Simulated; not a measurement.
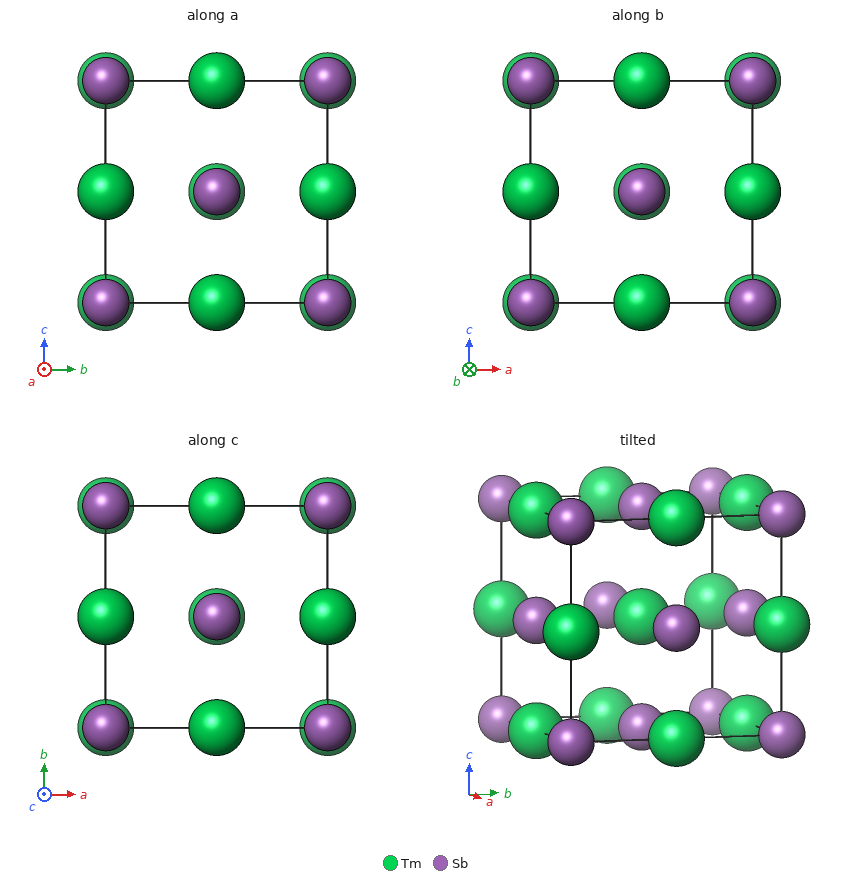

Spheres-only representation of a periodic structure, projected along the a axis, along the b axis, along the c axis and slightly off an axis. The parallelepiped is the conventional unit cell.

Lattice parameters: a = 6.105 Å, b = 6.105 Å, c = 6.105 Å, α = 90.00°, β = 90.00°, γ = 90.00°.

> Express the structure as a table of Wyckoff sites.

Space group Fm-3m (No. 225).
```json
{"atom": "Tm", "site": "4b", "x": "0.5000", "y": "0.0000", "z": "0.0000"}
{"atom": "Sb", "site": "4a", "x": "0.0000", "y": "0.0000", "z": "0.0000"}
```

The cell started as a structure type known for this compound. Earlier steps of the study, as a rule a relaxation of our own, may have changed the cell and positions, so they can lie some per cent off the listed ones. It was set up as input for a calculation with the program.

Run time: the LDA+U single point with spin-orbit coupling behind this (2 atoms in its input) was stopped at its time limit after 6 min of wall time on 4 threads of Arm Neoverse V2, with a peak memory of 1.8 GiB. The host was shared, so the time is rough. The program was a development build.
